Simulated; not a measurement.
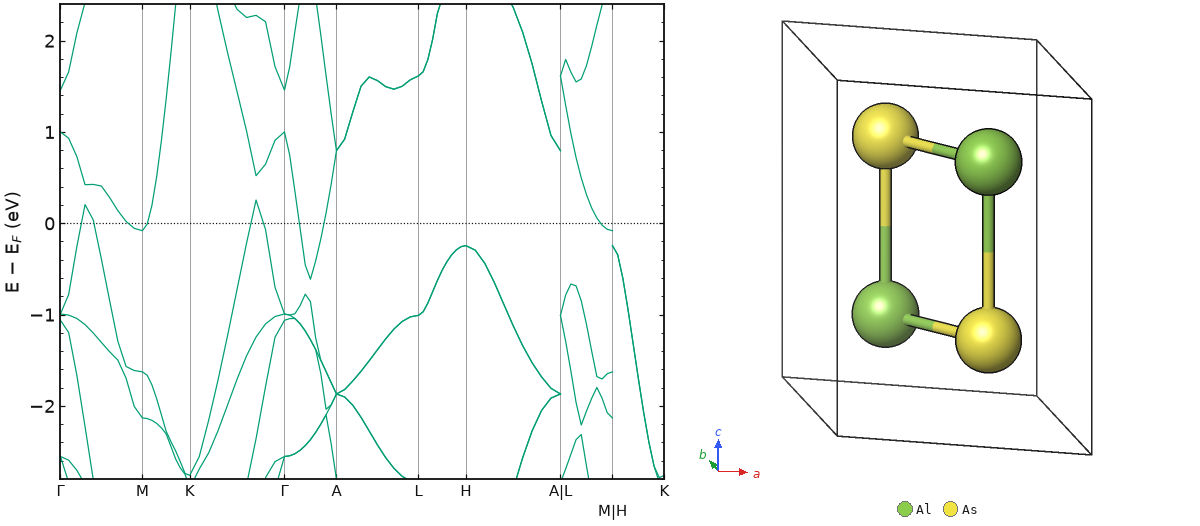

Band structure, beside the structure. Energies are counted from the Fermi level.

Structure: AlAs, space group P6_3/mmc (No. 194), 4 atoms in the cell, relaxed with r2SCAN; a = 4.205 Å, c = 5.744 Å (hexagonal axes).

Computed with an electronic-structure code: PBE, built-in PAW set, no spin polarisation, no spin-orbit coupling, 12×12×4 k mesh, 420 eV cutoff, Fermi-Dirac smearing of 0.02 eV.

Is there a gap at the Fermi level?

Answer. A metal: bands cross the Fermi level along this path.

Which levels at Γ lie nearest to the Fermi level?

Answer. At Γ the nearest levels lie 0.99 eV below and 1.00 eV above the Fermi level.

Spin-orbit coupling is left out, which matters for As. The k mesh is thin for a metal, so its Fermi level is uncertain by some hundredths of an eV. The usual form of AlAs is zincblende. Bands are joined in order of energy, so crossings between the computed points show as kinks or gaps.

Time and hardware: the PBE band structure behind this (4 atoms in its input) took 22 s of wall time on 2 threads (processor not recorded). Command: `dft run input.yaml --threads 2 --pin off --max-ram 2211MiB --backend cpu --events-out ev --progress --plain --runs-dir out`. The program was a development build.
